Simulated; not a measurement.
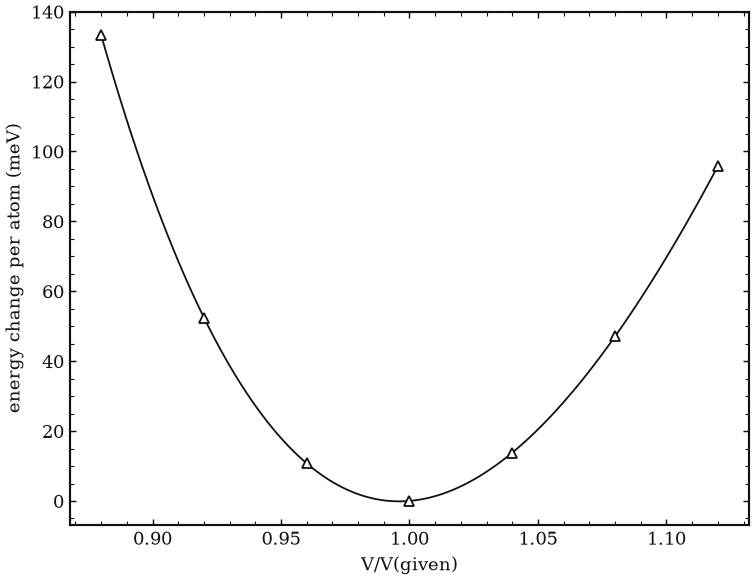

The plot gives the computed energy change per atom against V/V(given).

Calculation: plane-wave DFT, scalar-relativistic PAW made under PBE with cores redone for the functional, no dispersion; the given relaxed cell is scaled uniformly, energy at zero smearing counts from the unscaled cell, pressure at the given Fermi-Dirac smearing is positive in compression. Level: RPBE, no spin polarisation.

Q: For which of these solids was it computed?
A. Ga, P6/mmm (No. 191), 20.1 Å³/atom
B. Co, P6_3/mmc (No. 194), 10.6 Å³/atom
C. Nb, Fd-3m (No. 227), 26.6 Å³/atom

A: B, Co: energy change per atom from 0 meV to 133 meV, V0 10.56 Å³/atom, B0 235 GPa. The others give: Nb, energy change per atom from 0.00 meV to 84.13 meV, V0 26.45 Å³/atom, B0 62 GPa; Ga, energy change per atom from 0.00 meV to 49.78 meV, V0 20.12 Å³/atom, B0 40.5 GPa.

For Co, limits of the calculation: held non-magnetic: a magnetic state may lie lower.

Time and hardware: 21 timed runs behind this (RPBE equation of state; inputs of 2 to 4 atoms) took 0.95 to 3.1 s of wall time each (median 1.8 s), on 2 threads of various Intel Xeon processors. The hosts were shared with other jobs. The program was a development build.
